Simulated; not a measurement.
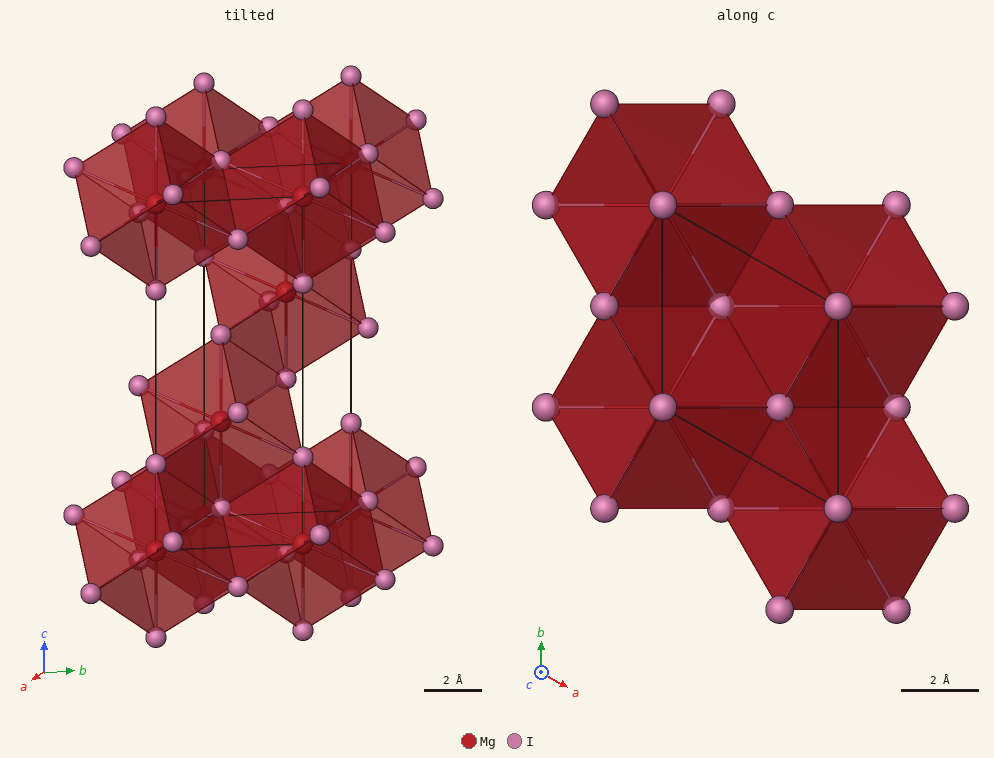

Shown here is a polyhedral view of the crystal, taken slightly off an axis and along the c axis. The edges of the conventional unit cell are marked. A few atoms beyond the faces are included.

MgI2, space group R-3m (No. 166), a = 5.311 Å, b = 5.311 Å, c = 12.667 Å, α = 90.00°, β = 90.00°, γ = 120.00°. The structure comes from a structure type filled with these elements by a generator (whether the compound takes this form wasn't checked). The cell was then strained or its atoms displaced on purpose. A calculation with the program used it as input.

This one geometry was computed with an electronic-structure code (DFT, plane waves, PAW) at three levels of theory: PBE, HSE06 and r2SCAN. It was relaxed with r2SCAN and then strained.

How does the band gap change with the level of theory?

Answer. PBE: a gap of 0.67 eV, indirect; r2SCAN: a gap of 1.41 eV, indirect; HSE06: a gap of 1.50 eV, indirect.

Collect the results in a table.

Answer.
| level | cutoff (eV) | k-mesh of the run's cell | gap (eV) | pressure (GPa) |
| --- | --- | --- | --- | --- |
| PBE | 420 | 6×6×6 | 0.67 | 1.1 |
| HSE06 | 420 | 4×4×4 | 1.50 | 0.4 |
| r2SCAN | 500 | 6×6×6 | 1.41 | 0.9 |

Gaps are taken on the k-mesh, the band path or extra points of each run.

Wall times with 3 atoms in the input: PBE single point, 2 s; r2SCAN single point, 4.2 s; HSE06 single point, 43 s. They ran on 4 threads of Arm Neoverse V1. Launch command: `dft run input.yaml --threads 4 --pin off --max-ram 3686MiB --backend cpu --events-out ev --progress --plain --runs-dir out`. Each time covers all that its run computed. The hosts were shared, and the program was a development build.
